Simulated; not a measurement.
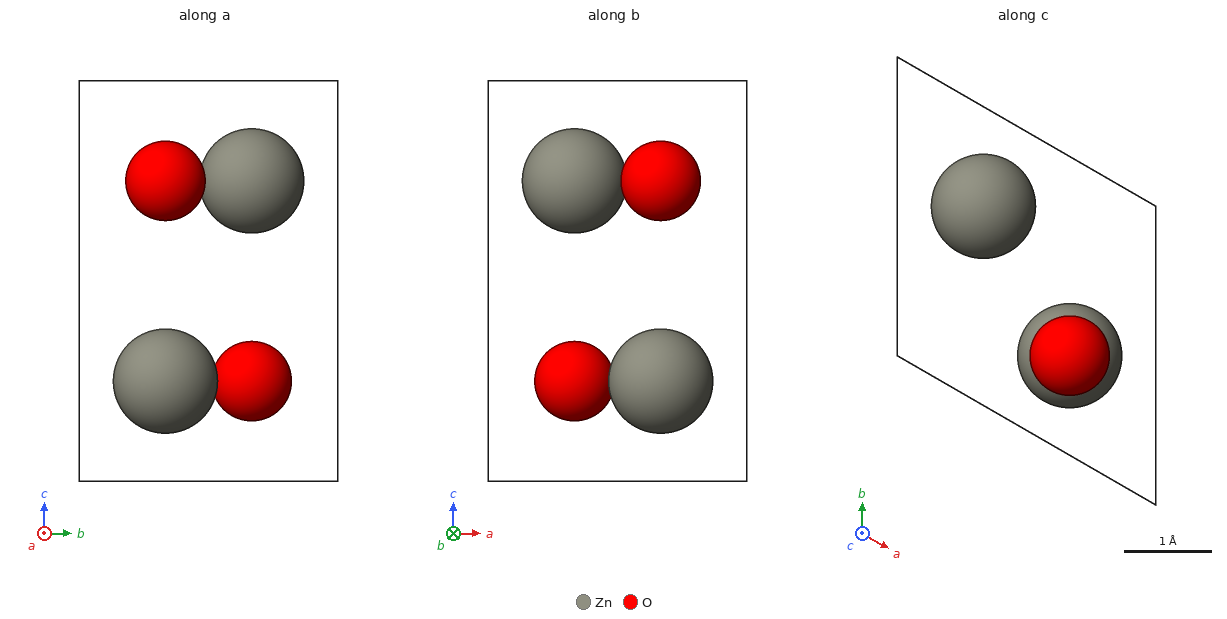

The image is a spheres-only drawing of a crystal, viewed along the a axis, along the b axis and along the c axis. The conventional unit cell is drawn as a box.

Lattice parameters: a = 3.444 Å, b = 3.444 Å, c = 4.618 Å, α = 90.00°, β = 90.00°, γ = 120.00°.

Reconstruct the structure as a table of Wyckoff sites.

Answer. Space group P6_3/mmc (No. 194).
```
atom  site       x       y       z
  Zn    2d  0.3333  0.6667  0.7500
   O    2c  0.6667  0.3333  0.7500
```

Source of the structure: a structure type filled with these elements by a generator (whether the compound takes this form wasn't checked). Earlier steps of the study may have refined or changed the cell and positions. A calculation with the program used it as input.

The PBE single point behind this (8 atoms in its input) took 4.7 s of wall time on one thread of Arm Neoverse V1, with a peak memory of 0.36 GiB. The host was shared, so the time is rough. The program was a development build.
